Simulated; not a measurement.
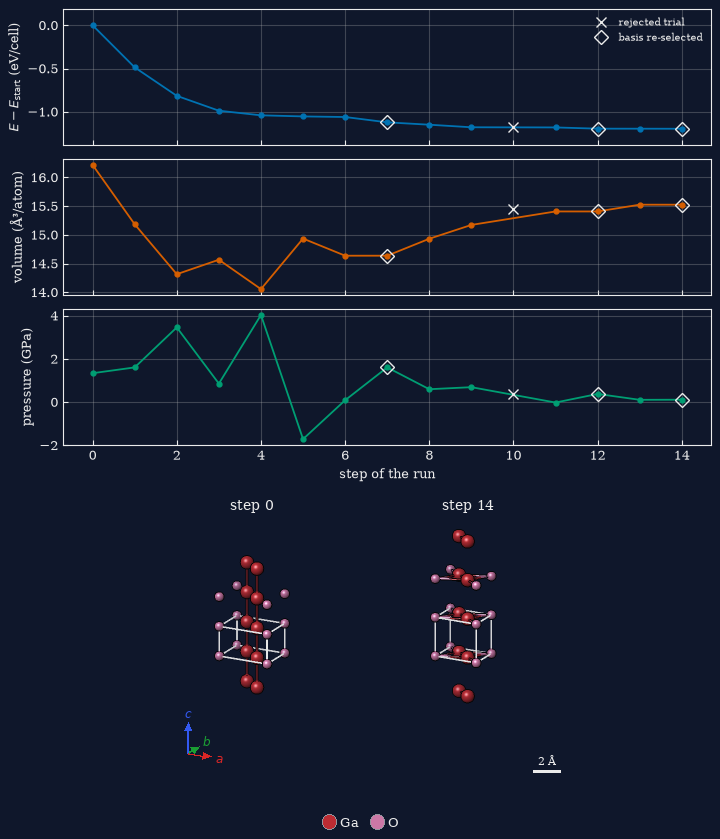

First and last geometry of a relaxation of crystalline Ga2O (a generated structure, set up in P6/mmm) (coarse preliminary run), with the history of the run. The picture is a ball-and-stick view of the cell of the calculation, repeated 1 × 1 × 2 with one cell outlined, seen slightly off an axis.

These are results of DFT PBE, scalar-relativistic, plane waves, PAW, not measurements. (plane-wave cutoff 420 eV; k-point mesh 6 × 6 × 8; occupations gaussian; smearing width 0.1 eV; no spin polarisation; cell and atoms relaxed; force threshold 0.04 eV/Å; at most 70 steps)

What do the curves and the structures tell?

It converged. No atom moves by more than 0.005 Å relative to the cell. The volume changes by −4.3 %, with a = b 5.016 → 4.300 Å (−14.3 %), c 2.232 → 2.908 Å (+30.3 %). Near-neighbour distances that change, for instance: Ga–Ga 2.232 → 2.908 Å, Ga–O 2.896 → 2.483 Å, Ga–Ga 2.896 → 2.483 Å. The space group stays P6/mmm (No. 191). The energy falls by 1.196 eV per cell of the calculation in 10 accepted moves (14 points after the start). All forces vanish by symmetry, so only the cell relaxes. Pressure: 1.34 GPa at the start and 0.11 GPa at the end. The line search rejected the trial step at point 10 of the run, counted from 0. The SCF was repeated 3 times at an unchanged geometry on a basis and grid sized afresh for the cell, which shifted the energy by 61.6 meV per cell of the calculation at most.

Timing: the PBE cell relaxation behind this (3 atoms in its input) needed 10 s (wall time) on one thread of AMD EPYC 9R45 (Zen 5), with a peak memory of 0.4 GiB. Command: `dft run input.yaml --threads 1 --pin off --max-ram 2560MiB --backend cpu --events-out ev --progress --plain --runs-dir out`. The host was shared, so the time is rough. The program was a development build.
